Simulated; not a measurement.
SiTe₂ (space group Fm-3m, No. 225): the input geometry of an electronic-structure calculation (not necessarily at equilibrium); the starting structure was generated, so it need not be a known form of this composition.

```cif
data_structure
_symmetry_space_group_name_H-M 'P 1'
_symmetry_Int_Tables_number 1
_cell_length_a 6.9471
_cell_length_b 6.9471
_cell_length_c 6.9471
_cell_angle_alpha 90.000
_cell_angle_beta 90.000
_cell_angle_gamma 90.000
_cell_volume 335.28
loop_
_atom_site_label
_atom_site_type_symbol
_atom_site_fract_x
_atom_site_fract_y
_atom_site_fract_z
_atom_site_occupancy
Si1 Si 0.00000 0.00000 0.00000 1
Te1 Te 0.25000 0.75000 0.75000 1
Te2 Te 0.25000 0.25000 0.75000 1
Si2 Si 0.00000 0.50000 0.50000 1
Te3 Te 0.25000 0.25000 0.25000 1
Te4 Te 0.25000 0.75000 0.25000 1
Si3 Si 0.50000 0.00000 0.50000 1
Te5 Te 0.75000 0.75000 0.25000 1
Te6 Te 0.75000 0.25000 0.25000 1
Si4 Si 0.50000 0.50000 0.00000 1
Te7 Te 0.75000 0.25000 0.75000 1
Te8 Te 0.75000 0.75000 0.75000 1
```

Describe the stacking along [111], naming the columns A, B, C as they first turn up.

Si(A) – Te(B) – Te(A) – Si(B) – Te(C) – Te(B) – Si(C) – Te(A) – Te(C) (nine layers in 12.03 Å).

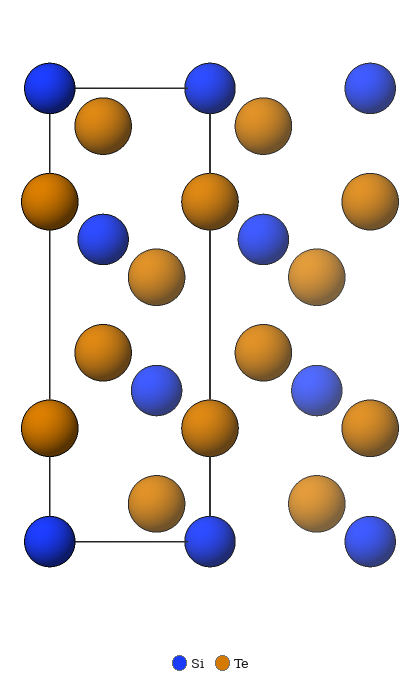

Projection along an edge of the hexagonal mesh, stacking direction [111] upwards. Every atom sits on one of the three columns of the mesh; call them A, B, C in the order in which they first turn up. The box is the hexagonal cell of the face-centred cubic lattice. The sequence starts with the first layer at or above the cell's origin.

Time and hardware: the run behind this (3 atoms in its input) took 23 s on one thread (processor not recorded). The program was a development build.
